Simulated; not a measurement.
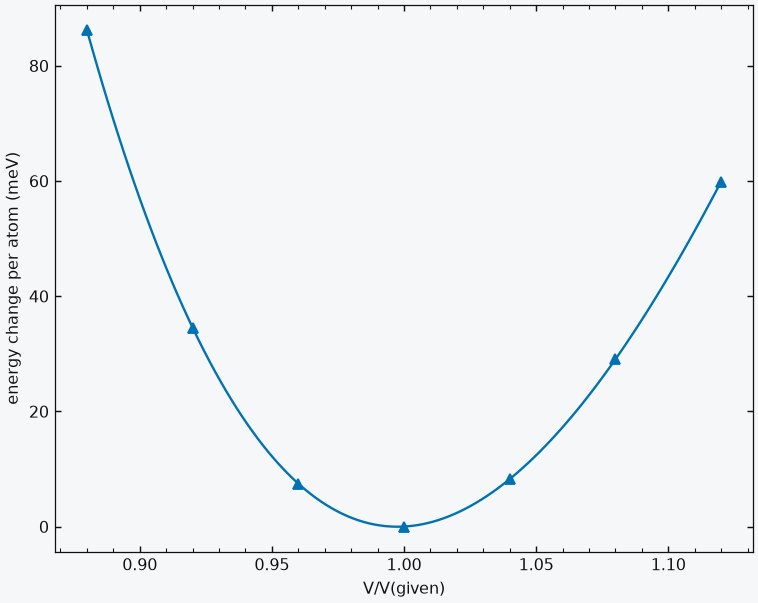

Plotted: energy change per atom against V/V(given) for Bi, space group P6_3/mmc (No. 194).

Cell as given: a = 3.547 Å, b = 3.547 Å, c = 11.874 Å, α = 90.00°, β = 90.00°, γ = 120.00°; 4 atoms.

Calculation: plane-wave DFT, scalar-relativistic PAW made under PBE with cores redone for the functional, no dispersion; the given relaxed cell is scaled uniformly, energy at zero smearing counts from the unscaled cell, pressure at the given Fermi-Dirac smearing is positive in compression. Level: revPBE, no spin polarisation.

wave cutoff 420 eV; smearing width 0.1 eV; k mesh 12×12×3.

V(given) is 32.34 Å³/atom.

Question: What equilibrium volume and bulk modulus follow from the curve?

Answer: A third-order Birch–Murnaghan fit gives V0 = 32.26 Å³/atom, B0 = 48.9 GPa and B′ = 4.6.

Time and hardware: 7 timed runs behind this (revPBE equation of state; inputs of 4 atoms) needed 4.4 to 7.5 s of wall time each (median 5.3 s), on 2 threads (processor not recorded). The program was a development build.
